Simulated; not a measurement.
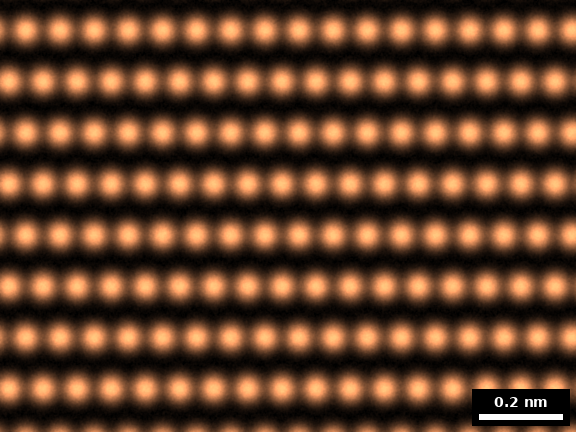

Dark-field STEM-like image of a crystal. The image is simulated as a sum over atoms of Z^1.7, blurred by a 0.50 Å probe (no channelling). The probe carries 15 % of its weight in a tail 2.5 times as wide. The display is stretched by a gamma of 0.8; percentages refer to the linear signal. Shot noise was added.

Give the net of the columns and its spacings.

Answer. The pattern repeats on a centred rectangular net of 0.8 × 2.5 Å.

Which plane group does this projection have?

Answer. c2mm: perpendicular mirror lines on a centred net, with further twofold points between them.

How many columns does the smallest repeating cell hold, and how many levels of brightness?

Answer. 1 column in the primitive cell of 1.0 Å², all of one brightness.

The crystal is Co (Fm-3m, No. 225) seen along [221]. Model: the input geometry of a calculation; the starting structure was generated, so it need not be a known form of this composition.

Run time: the PBE single point behind this took 7.6 s of wall time on 2 threads (processor not recorded). The program was a development build.
